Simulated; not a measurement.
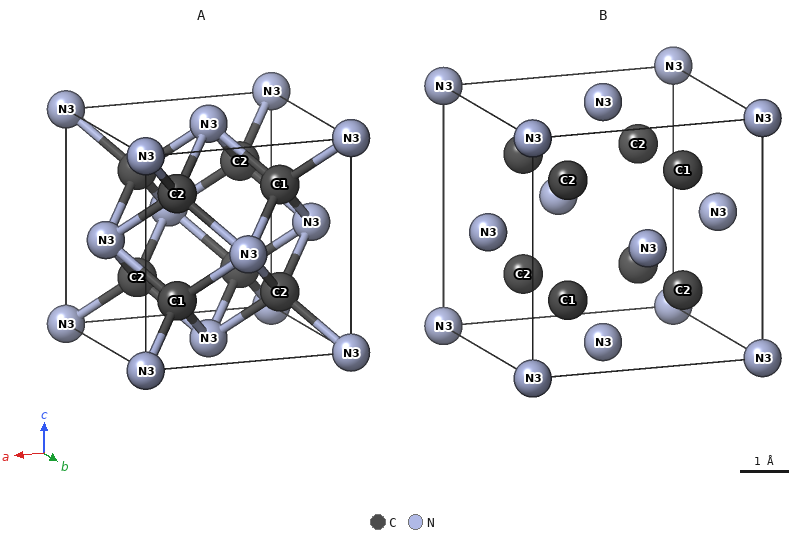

Two geometries of solid C2N (a generated structure, set up in Fm-3m) (coarse preliminary run), drawn at one scale. One is the start of a relaxation, the other its converged end. A ball-and-stick model of the conventional cell (4 times the calculation's cell), seen from a free direction. Lengths and directions refer to the drawn axes.

Computed with an electronic-structure code, DFT PBE, scalar-relativistic, plane waves, PAW. Settings: plane-wave cutoff 420 eV; k-point mesh 6 × 6 × 6; occupations gaussian; smearing width 0.1 eV; no spin polarisation; cell and atoms relaxed; force threshold 0.04 eV/Å; at most 70 steps.

Which one is relaxed?

Structure A is the relaxed one. After 5 accepted moves (7 points after the start) the energy has fallen by 327 meV per atom. All forces vanish by symmetry, so only the cell relaxes. The pressure goes from −24.01 to 0.00 GPa. At 2 points the geometry stayed and the basis and grid were re-selected for the new cell (energy shift of 2.4 meV per atom at most each time). No atom moves by more than 0.005 Å relative to the cell. The volume changes by −28.7 %, with a = b = c 5.185 → 4.633 Å (−10.7 %). Near-neighbour distances that change, for instance: C1–N3 2.245 → 2.006 Å. The space group stays Fm-3m (No. 225). The run took 11 s on 1 thread of Intel(R) Xeon(R) Processor @ 2.50GHz (Skylake/Cascade Lake), with other jobs on the host, peak memory 0.3 GiB.
